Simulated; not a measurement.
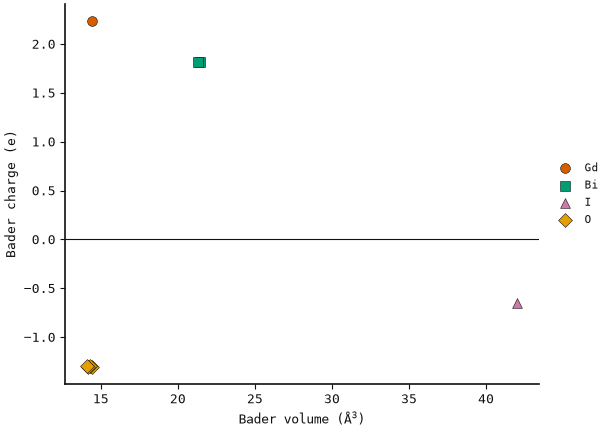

Bader charges of the atoms (positive: electrons lost), against the volumes of their basins.

System: GdBi2IO4, space group P1, 8 atoms in the cell.

```cif
data_structure
_symmetry_space_group_name_H-M 'P 1'
_symmetry_Int_Tables_number 1
_cell_length_a 4.0500
_cell_length_b 3.9717
_cell_length_c 9.7281
_cell_angle_alpha 89.996
_cell_angle_beta 86.070
_cell_angle_gamma 90.598
_cell_volume 156.11
loop_
_atom_site_label
_atom_site_type_symbol
_atom_site_fract_x
_atom_site_fract_y
_atom_site_fract_z
_atom_site_occupancy
Gd1 Gd 0.99103 0.97188 0.00418 1
Bi1 Bi 0.49732 0.50721 0.74471 1
Bi2 Bi 0.50284 0.50521 0.25718 1
O1 O 0.49787 0.98926 0.85367 1
O2 O 0.01024 0.50328 0.85638 1
O3 O 0.50228 0.00338 0.15044 1
O4 O 0.98906 0.50492 0.13551 1
I1 I 0.98956 0.99808 0.49823 1
```

Level of theory: DFT with r2SCAN, PAW plane waves, Ueff = 4.53 eV on Gd f, spin-polarised, 5×5×2 k mesh, 500 eV cutoff, Gaussian smearing of 0.038 eV.

What are the charges by element?

Answer. The Bader charges are Gd +2.23 e, Bi +1.81 e, I −0.65 e and O −1.30 e. Summed over the cell, Bi gives up most (3.6 e) and O takes most (5.2 e).

Which atoms take the most room?

Answer. I has the largest basins, 42.0 Å³ on average, and O the smallest, 14.2 Å³.

The atoms aren't at rest in this cell (largest force 1.3 eV/Å), so the relaxed material can differ. Spin-orbit coupling is left out, which matters for Bi and Gd.

Timing: the run behind this (8 atoms in its input) took 2 min of wall time on one thread (processor not recorded). The program was a development build.
